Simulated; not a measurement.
# Band-structure calculation, with input and output: AlIn5Sb6

- system: AlIn5Sb6 (P-4m2, 12 atoms in the cell)
- method: DFT r2SCAN, scalar-relativistic, plane waves, PAW, no spin polarisation

The structure was made by a generator, so it may or may not be a known phase.

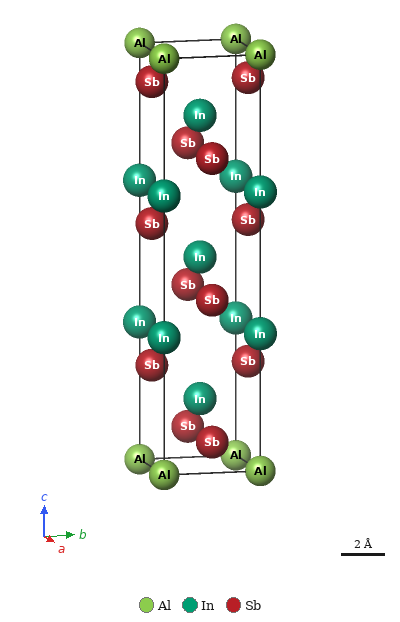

**Figure 1.** The input geometry (spheres-only view of the cell of the calculation, seen slightly off an axis). An atom can appear more than once, as a periodic image.

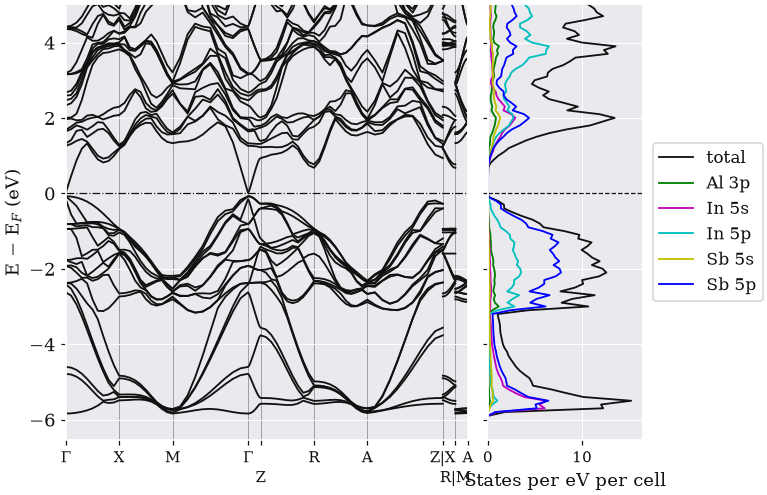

**Figure 2.** Band structure along Γ–X–M–Γ–Z–R–A–Z|X–R|M–A and density of states (projected on Löwdin-orthogonalised atomic shells), with energies from the Fermi level. There is a gap of 0.09 eV on this path, direct, at Γ.

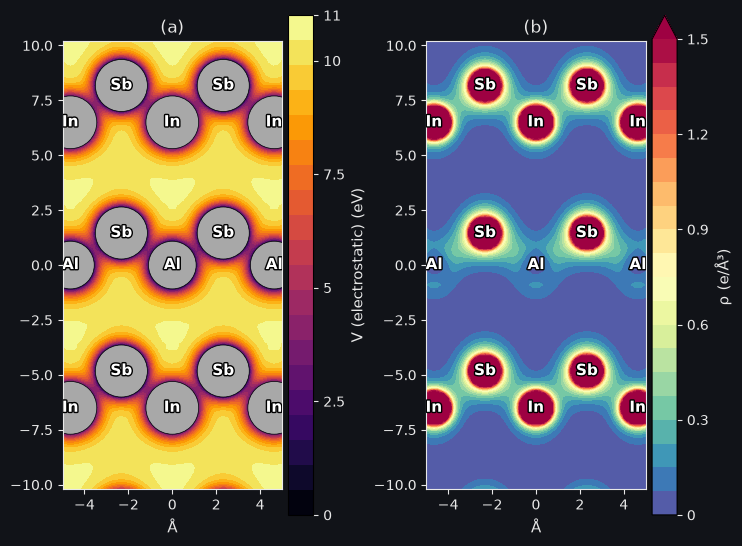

**Figure 3.** (a) electrostatic potential energy of an electron; (b) valence charge density (pseudo) on the (100) plane of the conventional cell. Grey discs, where drawn, cover atomic cores. Al–Sb (2.74 Å): ρ is about 0.38 e/Å³ halfway. In–Sb (2.86 Å): ρ is about 0.34 e/Å³ halfway. Away from the nuclei the density in this plane falls to 0.008 e/Å³ at its lowest. Outside the cores the potential energy rises away from the atoms and is highest about 2.9 Å from the nearest atoms; outside the discs it spans about 10 eV, and its zero is arbitrary. The fields are those of the smooth PAW valence density.

These pictures come from the run below.

Input
```yaml
crystal:
  lattice:
    - [4.6398508, 0.0, 0.0]
    - [0.0, 4.6398508, 0.0]
    - [0.0, 0.0, 19.7088151]
  atoms:
    - { symbol: Al, position: [0.0, 0.0, 0.0] }
    - { symbol: In, position: [0.0, 0.0, 0.670185] }
    - { symbol: In, position: [0.5, 0.5, 0.840214] }
    - { symbol: In, position: [0.5, 0.5, 0.159786] }
    - { symbol: In, position: [0.0, 0.0, 0.329815] }
    - { symbol: In, position: [0.5, 0.5, 0.5] }
    - { symbol: Sb, position: [0.5, 0.0, 0.925909] }
    - { symbol: Sb, position: [0.0, 0.5, 0.074091] }
    - { symbol: Sb, position: [0.5, 0.0, 0.244755] }
    - { symbol: Sb, position: [0.0, 0.5, 0.4149] }
    - { symbol: Sb, position: [0.5, 0.0, 0.5851] }
    - { symbol: Sb, position: [0.0, 0.5, 0.755245] }
basis:
  ecutwfc: 500
kpoints:
  mp_grid: { grid: [8, 8, 2] }
  band_path:
    path:
      - [[0.0, 0.0, 0.0], [0.0, 0.5, 0.0], [0.5, 0.5, 0.0], [0.0, 0.0, 0.0], [0.0, 0.0, 0.5], [0.0, 0.5, 0.5], [0.5, 0.5, 0.5], [0.0, 0.0, 0.5]]
      - [[0.0, 0.5, 0.0], [0.0, 0.5, 0.5]]
      - [[0.5, 0.5, 0.0], [0.5, 0.5, 0.5]]
    npoints: 10
hamiltonian:
  xc: r2scan
scf:
  occupations: { method: gaussian, width: 0.1 }
  n_extra_bands: 30
output:
  forces: true
  stress: true
  eigenvalues: true
  populations: true
  dos: { projected: true, de: 0.02, nscf_kmesh: { grid: [10, 10, 3] } }
  bader: false
  write_density: true
  write_potential: true
  elf: true
  volumetric_format: npy
```

Launch command:
```bash
dft run input.yaml --threads 4 --pin off --max-ram 8192MiB --backend cpu --events-out ev --progress --plain --runs-dir out
```

Output
```
scf.n_extra_bands = 30 over 79 filled bands (N_el = 158.0): the run solves 109 bands
Engine: dft, x86_64-unknown-linux-gnu
Pseudopotentials: kind: paw
Pseudopotential: Al, paw, valence charge 3, recommended cutoff 500 eV (meta_gga), Al.paw
Pseudopotential: In, paw, valence charge 13, recommended cutoff 500 eV (meta_gga), In.paw
Pseudopotential: Sb, paw, valence charge 15, recommended cutoff 500 eV (meta_gga), Sb.paw
Functional definition: r2SCAN
  parameter k0 = 0.174
  parameter k1 = 0.065
  parameter a1 = 4.9479
  exchange = r2scan_x(k0 = k0, k1 = k1, a1 = a1)
  correlation = r2scan_c
Crystal: 12 atoms, lattice volume = 424.296 Å³
Basis set: ecut = 500 eV, 10715 PW (Γ), exchange–correlation on 144×144×576 points (64 copies of the dense FFT grid, shifted against one another)
Bands: 109, of which v1, the nominal top of the filled ones, is band 79 counted from 1 (78 counted from 0)
Symmetry: 8 space group operations
Space group: P-4m2 (ITA 115), of the structure as read, at distance tolerance 7.5e-5 Å
k-points: 30 of 128
Non-local potential: Al, projectors of the file, l = 0: 2, l = 1: 2, l = 2: 1
Non-local potential: In, projectors of the file, l = 0: 2, l = 1: 2, l = 2: 2, l = 3: 2
Non-local potential: Sb, projectors of the file, l = 0: 2, l = 1: 2, l = 2: 2, l = 3: 2
PAW form: soft (Blöchl's): semilocal exchange-correlation on the pseudo side does not see the compensation charge
PAW frozen core: Al, regenerated for the run's functional (the file was generated under x = pbe(κ = 0.804, μ = 0.2195149727645171), c = pbe(β = 0.06672455060314922))
PAW frozen core: In, regenerated for the run's functional (the file was generated under x = pbe(κ = 0.804, μ = 0.2195149727645171), c = pbe(β = 0.06672455060314922))
PAW frozen core: Sb, regenerated for the run's functional (the file was generated under x = pbe(κ = 0.804, μ = 0.2195149727645171), c = pbe(β = 0.06672455060314922))
PAW one-centre angular grid: Al, 302 points (default); XC on 160 Gauss nodes
PAW one-centre angular grid: In, 590 points (default); XC on 289 of its mesh's 2783 points in the sphere
PAW one-centre angular grid: Sb, 590 points (default); XC on 160 Gauss nodes
Initial density: superposition of atomic densities (neutral atoms: chi_scale 0, normalization atom), corrected by the library's trained network
Initial wavefunctions: pseudopotential atomic-orbital guess
Functional: x = r2scan, c = r2scan; τ floored in thin density (d = 2e-4 eV/Å³)
SCF iter   1: F=—  HF=-67597.103174 eV  |F-HF|=—  |Δ(HF+E_count)|=         —  Δρ=5.64e-3  dr2=9.44e-2  dr2_τ=3.27e-2  ethr=1.77e-3  ⟨swp⟩=7.0  Hψ=14611  notcnv=0  defer=246
preconditioner: auto → LDOS  [insulator: Δε(μ)=0.663 eV  Ē_g=14.779 eV  σ=0.100 eV  W_gap=0.60  n_scr=94 (ndim 8)  ℏωp=17.8 eV  f_vac=0.109  D(μ)=0.31/eV (n_scr^D=2)  ε∞_Penn≈2.5  β→1.0]
SCF iter   2: F=—  HF=-67597.171249 eV  |F-HF|=—  |Δ(HF+E_count)|=   6.81e-2  Δρ=3.28e-3  dr2=1.26e-1  dr2_τ=3.41e-4  ethr=5.97e-5  ⟨swp⟩=2.0  Hψ=5439  notcnv=0  defer=711
SCF iter   3: F=—  HF=-67597.148318 eV  |F-HF|=—  |Δ(HF+E_count)|=   2.29e-2  Δρ=1.09e-3  dr2=7.62e-2  dr2_τ=1.14e-4  ethr=5.97e-5  ⟨swp⟩=2.0  Hψ=4219  notcnv=0  defer=711
SCF iter   4: F=—  HF=-67597.138365 eV  |F-HF|=—  |Δ(HF+E_count)|=   9.95e-3  Δρ=5.88e-4  dr2=2.74e-3  dr2_τ=1.79e-5  ethr=4.82e-5  ⟨swp⟩=1.2  Hψ=3617  notcnv=0  defer=658
SCF iter   5: F=—  HF=-67597.137418 eV  |F-HF|=—  |Δ(HF+E_count)|=   9.47e-4  Δρ=1.47e-4  dr2=1.43e-4  dr2_τ=8.00e-7  ethr=1.73e-6  ⟨swp⟩=2.0  Hψ=4138  notcnv=0  defer=658
SCF iter   6: F=—  HF=-67597.137382 eV  |F-HF|=—  |Δ(HF+E_count)|=   3.55e-5  Δρ=3.84e-5  dr2=2.31e-5  dr2_τ=2.75e-7  ethr=9.04e-8  ⟨swp⟩=2.0  Hψ=4034  notcnv=0  defer=658
SCF iter   7: F=—  HF=-67597.137488 eV  |F-HF|=—  |Δ(HF+E_count)|=   1.05e-4  Δρ=8.65e-6  dr2=8.23e-7  dr2_τ=1.92e-8  ethr=1.46e-8  ⟨swp⟩=2.3  Hψ=4680  notcnv=0  defer=658
SCF iter   8: F=—  HF=-67597.137488 eV  |F-HF|=—  |Δ(HF+E_count)|=   2.63e-8  Δρ=3.00e-6  dr2=1.03e-7  dr2_τ=1.81e-9  ethr=5.21e-10  ⟨swp⟩=2.0  Hψ=4769  notcnv=0  defer=658
SCF iter   9: F=-67597.137488 eV  HF=-67597.137488 eV  |F-HF|=4.95e-9  |Δ(HF+E_count)|=   9.40e-9  Δρ=1.60e-6  dr2=1.04e-8  dr2_τ=2.70e-10  ethr=6.33e-11  ⟨swp⟩=19.8  Hψ=26942  notcnv=0
SCF 1 converged in 9 iterations: F = -67597.137488 eV  dr2 = 1.04e-8
  greatest PAW one-centre occupation: 0.993 electrons in one spin orbital (limit 2), on the Sb atom at site 10 (counted from 0), in its partial waves of l = 2
NSCF: frozen V_eff on 93 k-points
NSCF: frozen V_eff on 42 k-points
SCF converged after 9 iterations
Free energy (F): -67597.137488 eV
Harris-Foulkes:  -67597.137488 eV  (|F-HF|=4.95e-9)
Internal energy: -67597.136200 eV  (E = F + TS)
E sigma→0 (E₀):  -67597.136844 eV
Entropy (-TS):   -0.001287 eV (-0.107 meV/atom)
Fermi energy:    6.347525 eV
--- Per-component energies (eV) ---
  E_band       = -1719.322284
  E_kinetic    = 2468.052173
  E_local      = -18908.856752  (includes V_loc(G=0)·N_el)
  E_nonlocal   = 4030.265880
  E_hartree    = 8203.386849
  E_xc         = -1798.672350
  E_vxc        = -1172.031095  (∫ρ·V_xc dr)
  E_paw        = -49014.771250  (= ΣΔE_a)
  E_vpaw       = -4623.274785  (= ΣTr[D̂ρ^β])
  E_aug_tail   = 0.000034  (compensation charges beyond the density's cutoff)
  E_vtau       = 79.747904  (kinetic-family band-sum trace: ∫τ·v_τ [+ j·A + Jᵃ·Aᵃ] dr)
  E_ewald      = -12584.344625
  E_core_change = 7.803843  (= ΣΔE_core)
  E_smearing   = -0.001287  (= −TS)
  E_closure    = 0.000000  (closes the sum)
  Σ components = -67597.137488   (vs F -67597.137488, Δ=0.00e0)
--- Forces (eV/Å), atoms counted from 1 ---
  atom   1  Al    -0.00000000     0.00000000     0.00000000
  atom   2  In     0.00000000     0.00000000    -0.00074211
  atom   3  In     0.00000000     0.00000000    -0.00612338
  atom   4  In    -0.00000000     0.00000000     0.00612338
  atom   5  In     0.00000000     0.00000000     0.00074211
  atom   6  In    -0.00000000     0.00000000     0.00000000
  atom   7  Sb     0.00000000     0.00000000    -0.05494644
  atom   8  Sb     0.00000000     0.00000000     0.05494644
  atom   9  Sb    -0.00000000     0.00000000    -0.00049839
  atom  10  Sb    -0.00000000     0.00000000    -0.00014048
  atom  11  Sb     0.00000000     0.00000000     0.00014048
  atom  12  Sb     0.00000000     0.00000000     0.00049839
  max |Σ_I F_I| component: 2.08e-17 eV/Å
--- Stress (GPa, compression-positive) ---
       -1.423425       0.000000      -0.000000
        0.000000      -1.423425       0.000000
       -0.000000       0.000000      -1.433212
  P = ⅓ Tr σ = -1.4267 GPa (-14.267 kbar)
--- Band table (eV; the first three rows and the last of 30) ---
  k-point 0: bands = ["-22.8821", "-22.8821", "-22.8820", "-22.8820", "-22.8813", "-22.8812", "-22.8808", "-22.8808", "-22.8800", "-22.8800", "-22.8798", "-22.8792", "-22.8773", "-22.8772", "-22.8772", "-22.8761", "-22.8663", "-22.8663", "-22.8652", "-22.8650", "-22.8630", "-22.8629", "-22.8616", "-22.8616", "-22.8616", "-22.8609", "-22.8540", "-22.8523", "-22.8518", "-22.8508", "-8.7807", "-8.7699", "-8.7532", "-8.7373", "-8.7241", "-8.7126", "-8.7126", "-8.7066", "-8.7066", "-8.6966", "-8.6966", "-8.6868", "-8.6868", "-8.6786", "-8.6786", "-8.6513", "-8.6491", "-8.6453", "-8.6413", "-8.6406", "-8.6401", "-8.6383", "-8.6380", "-8.6369", "-8.6350", "-4.4833", "-4.1748", "-4.1214", "-3.3049", "-3.2869", "-2.6133", "0.5083", "1.5607", "1.7449", "3.7233", "3.9357", "3.9713", "3.9713", "4.4247", "4.4247", "4.5781", "4.5781", "5.4033", "5.4033", "5.5339", "5.5339", "6.1928", "6.2709", "6.2709", "6.3611", "7.6066", "7.6726", "7.9904", "8.0309", "8.3153", "8.3520", "8.6829", "8.8162", "8.9363", "9.0231", "9.5041", "9.5041", "9.5325", "10.7097", "10.7097", "10.7667", "10.7667", "12.4871", "12.6838", "12.7738", "12.9372", "12.9372", "12.9974", "12.9974", "13.3670", "13.7304", "14.0285", "14.0325", "14.1642"]
  k-point 1: bands = ["-22.8821", "-22.8821", "-22.8820", "-22.8820", "-22.8813", "-22.8812", "-22.8808", "-22.8808", "-22.8800", "-22.8800", "-22.8798", "-22.8792", "-22.8773", "-22.8772", "-22.8772", "-22.8761", "-22.8663", "-22.8663", "-22.8652", "-22.8650", "-22.8630", "-22.8629", "-22.8616", "-22.8616", "-22.8616", "-22.8609", "-22.8540", "-22.8524", "-22.8518", "-22.8508", "-8.7808", "-8.7696", "-8.7536", "-8.7369", "-8.7242", "-8.7126", "-8.7126", "-8.7065", "-8.7065", "-8.6967", "-8.6967", "-8.6867", "-8.6867", "-8.6786", "-8.6786", "-8.6512", "-8.6494", "-8.6451", "-8.6415", "-8.6406", "-8.6401", "-8.6383", "-8.6379", "-8.6369", "-8.6350", "-4.4352", "-4.3539", "-3.7889", "-3.7506", "-2.8342", "-2.8299", "0.7687", "0.9215", "2.5826", "2.7854", "3.9841", "3.9841", "4.3138", "4.3138", "4.8535", "4.8535", "4.9315", "5.0004", "5.0004", "5.1503", "5.9469", "5.9469", "6.0722", "6.0722", "7.2829", "7.5700", "7.6584", "7.7355", "8.0881", "8.1395", "8.2881", "8.3576", "9.0524", "9.1020", "9.2532", "9.3278", "9.8621", "9.8621", "9.8827", "9.8827", "11.7802", "11.7802", "11.8516", "11.8516", "12.5139", "12.7670", "12.8930", "13.0318", "13.7728", "13.8028", "14.0285", "14.0421", "14.0421", "14.0881"]
  k-point 2: bands = ["-22.8822", "-22.8821", "-22.8821", "-22.8820", "-22.8811", "-22.8810", "-22.8809", "-22.8808", "-22.8801", "-22.8801", "-22.8796", "-22.8790", "-22.8773", "-22.8772", "-22.8770", "-22.8759", "-22.8662", "-22.8662", "-22.8651", "-22.8649", "-22.8630", "-22.8630", "-22.8617", "-22.8617", "-22.8616", "-22.8610", "-22.8540", "-22.8525", "-22.8517", "-22.8507", "-8.7782", "-8.7679", "-8.7519", "-8.7362", "-8.7224", "-8.7162", "-8.7113", "-8.7086", "-8.7059", "-8.6988", "-8.6967", "-8.6893", "-8.6876", "-8.6814", "-8.6799", "-8.6495", "-8.6477", "-8.6443", "-8.6412", "-8.6407", "-8.6406", "-8.6389", "-8.6376", "-8.6376", "-8.6359", "-4.3924", "-4.0911", "-4.0377", "-3.2518", "-3.2384", "-2.6093", "0.5412", "1.4448", "1.6212", "3.2518", "3.4045", "3.7274", "4.0493", "4.1745", "4.3123", "4.4991", "4.6503", "4.9013", "5.4226", "5.4738", "5.5412", "5.5551", "5.9120", "6.2173", "7.3877", "7.7725", "8.0963", "8.1846", "8.2071", "8.2205", "8.6208", "9.0409", "9.1650", "9.3157", "9.4008", "9.5580", "9.5964", "9.9761", "10.6163", "10.6808", "10.7867", "10.9435", "11.9557", "12.0082", "12.4959", "12.5843", "12.9442", "13.0491", "13.1161", "13.6814", "13.8420", "14.1806", "14.1809", "14.2696"]
  k-point 29: bands = ["-22.8831", "-22.8831", "-22.8829", "-22.8828", "-22.8815", "-22.8814", "-22.8802", "-22.8802", "-22.8790", "-22.8783", "-22.8783", "-22.8767", "-22.8767", "-22.8760", "-22.8737", "-22.8737", "-22.8650", "-22.8650", "-22.8649", "-22.8641", "-22.8641", "-22.8633", "-22.8633", "-22.8620", "-22.8620", "-22.8600", "-22.8542", "-22.8542", "-22.8495", "-22.8495", "-8.7840", "-8.7840", "-8.7785", "-8.7785", "-8.7323", "-8.7323", "-8.6874", "-8.6874", "-8.6809", "-8.6809", "-8.6794", "-8.6790", "-8.6782", "-8.6781", "-8.6769", "-8.6562", "-8.6556", "-8.6542", "-8.6521", "-8.6504", "-8.6369", "-8.6361", "-8.6339", "-8.6316", "-8.6313", "-2.7287", "-2.7287", "-2.5416", "-2.5416", "-2.5272", "-2.5272", "0.5212", "0.5590", "0.5599", "0.5668", "0.6396", "0.6496", "3.4660", "3.5284", "3.6794", "3.6794", "3.8885", "3.9125", "3.9614", "3.9795", "3.9795", "4.0134", "4.0134", "4.0312", "7.9771", "8.1948", "8.2301", "8.2750", "8.2750", "8.3232", "8.3232", "8.5121", "9.9271", "10.1500", "10.5091", "10.5091", "10.8010", "10.8010", "11.4722", "11.5486", "13.8090", "13.8090", "13.8793", "13.8793", "13.8912", "13.9179", "13.9359", "13.9692", "14.3896", "15.5995", "15.6265", "15.6719", "15.6719", "15.7249"]
--- Löwdin populations: 12 sites ---
  site symbol       q [e]
     0     Al      2.9117
     1     In     12.9882
     2     In     12.9905
     3     In     12.9905
     4     In     12.9882
     5     In     12.9887
     6     Sb     14.9993
     7     Sb     14.9993
     8     Sb     14.9694
     9     Sb     14.9699
    10     Sb     14.9699
    11     Sb     14.9694
  spilling = 0.001677 (of n_electrons = 158.000000)
```

File populations.tsv
```
# site	symbol	l	j	q
# orbitals = lowdin
# n_electrons = 158.000000
# spilling = 0.001677
0	Al	0_3S	-	1.016968
0	Al	1_3P	-	1.894689
1	In	0_5S	-	1.167220
1	In	1_5P	-	1.833462
1	In	2_4D	-	9.987531
2	In	0_5S	-	1.168224
2	In	1_5P	-	1.834610
2	In	2_4D	-	9.987698
3	In	0_5S	-	1.168224
3	In	1_5P	-	1.834610
3	In	2_4D	-	9.987698
4	In	0_5S	-	1.167220
4	In	1_5P	-	1.833462
4	In	2_4D	-	9.987531
5	In	0_5S	-	1.167588
5	In	1_5P	-	1.833550
5	In	2_4D	-	9.987528
6	Sb	0_5S	-	1.466858
6	Sb	1_5P	-	3.539370
6	Sb	2_4D	-	9.993084
7	Sb	0_5S	-	1.466858
7	Sb	1_5P	-	3.539370
7	Sb	2_4D	-	9.993084
8	Sb	0_5S	-	1.481213
8	Sb	1_5P	-	3.494390
8	Sb	2_4D	-	9.993777
9	Sb	0_5S	-	1.483240
9	Sb	1_5P	-	3.492920
9	Sb	2_4D	-	9.993763
10	Sb	0_5S	-	1.483240
10	Sb	1_5P	-	3.492920
10	Sb	2_4D	-	9.993763
11	Sb	0_5S	-	1.481213
11	Sb	1_5P	-	3.494390
11	Sb	2_4D	-	9.993777
```

Results in brief

| quantity | value |
| --- | --- |
| outcome | converged |
| space group (tolerance 0.01 Å) | P-4m2 (115) |
| electrons treated | 158 |
| free energy | −67597.1375 eV |
| Fermi energy | 6.348 eV |
| gap on the k-point mesh | 0.09 eV |
| gap on the band path | 0.09 eV |
| pressure | −1.43 GPa |
| largest force (length of the vector) | 0.055 eV/Å |
| hardware | 4 threads of Intel Xeon (Sapphire Rapids), 64 GiB of memory available, shared host |
| wall time | 2.9 min (CPU time 12 min) |
| peak memory | 4.3 GiB |

Remarks

Spin-orbit coupling is left out, which matters for Sb.
